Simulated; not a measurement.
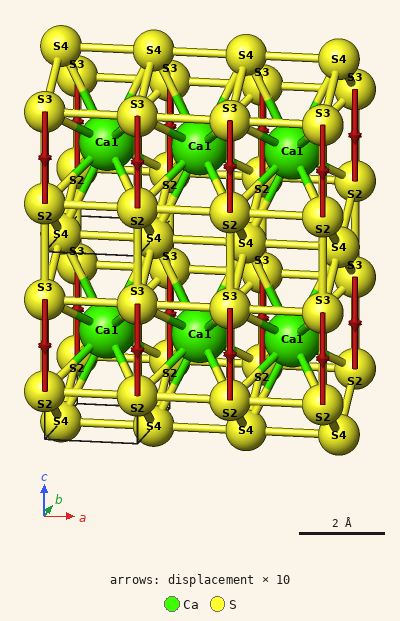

This is a relaxation of a crystal of CaS₃ (a generated structure, set up in Pmmm) (coarse preliminary run). The starting structure is drawn; red arrows show the displacements (the part carried along by the change of the cell is left out), 10 times their true length.

Style: ball-and-stick. Shown: the cell of the calculation, repeated 3 × 1 × 2 with one cell outlined, slightly off an axis.

These are results of DFT PBE, scalar-relativistic, plane waves, PAW, not measurements.

The input:
```yaml
crystal:
  lattice:
    - [2.22665574, 0.0, 0.0]
    - [0.0, 3.74460494, 0.0]
    - [0.0, 0.0, 4.54039223]
  atoms:
    - { symbol: Ca, position: [0.5, 0.5, 0.5] }
    - { symbol: S, position: [0.0, 0.0, 0.25585448] }
    - { symbol: S, position: [0.0, 0.0, 0.74414552] }
    - { symbol: S, position: [0.0, 0.5, 0.0] }
basis:
  ecutwfc: 420
kpoints:
  mp_grid: { grid: [8, 4, 4] }
hamiltonian:
  xc: pbe
scf:
  occupations: { method: gaussian, width: 0.1 }
  lower_state_search: "off"
output:
  forces: true
  stress: true
  eigenvalues: true
relax:
  adjacent_minimum: "off"
  f_tol: 0.04
  max_steps: 70
  cell: { stress_tol: 0.4 }
```

Run as
```bash
dft run input.yaml --threads 1 --pin off --max-ram 2048MiB --backend cpu --events-out ev --progress --plain --runs-dir out
```

Atoms of which element are displaced furthest, and by how much?

Answer. Sulfur: up to 0.14 Å, against 0.00 Å for calcium.

What did the optimiser do to the structure, and how much energy did it gain?

Answer. The largest moves relative to the cell, 0.14 Å, are those of S2 and S3. S3 goes along −c. Ca stays in place. The volume changes by +135.6 %, with a 2.227 → 3.701 Å (+66.2 %), b 3.745 → 5.234 Å (+39.8 %), c 4.540 → 4.604 Å (+1.4 %). Some distances before and after: S2–S2 2.227 → 3.701 Å, Ca1–Ca1 2.227 → 3.701 Å, Ca1–S2 2.444 → 3.354 Å, S2–S4 2.203 → 2.928 Å. Bond angles that change, for instance: Ca1–S4–Ca1 127.8° → 102.4°, Ca1–S2–Ca1 126.1° → 145.7°, Ca1–S2–S3 63.0° → 72.8°. The space group stays Pmmm (No. 47). After 18 accepted moves (20 points after the start) the energy has fallen by 13.883 eV per cell of the calculation. The largest force component goes from 0.19 to 0.028 eV/Å. Pressure: 161.77 GPa at the start and 0.21 GPa at the end. The SCF was repeated twice at an unchanged geometry on a basis and grid sized afresh for the cell, which shifted the energy by 0.621 eV per cell of the calculation at most. Cost: 34 s on 1 thread of Intel(R) Xeon(R) 6975P-C (Granite Rapids), with other jobs on the host, peak memory 0.43 GiB.

Limits of the set-up: the k-point mesh may be coarse for a cell with partly filled bands.
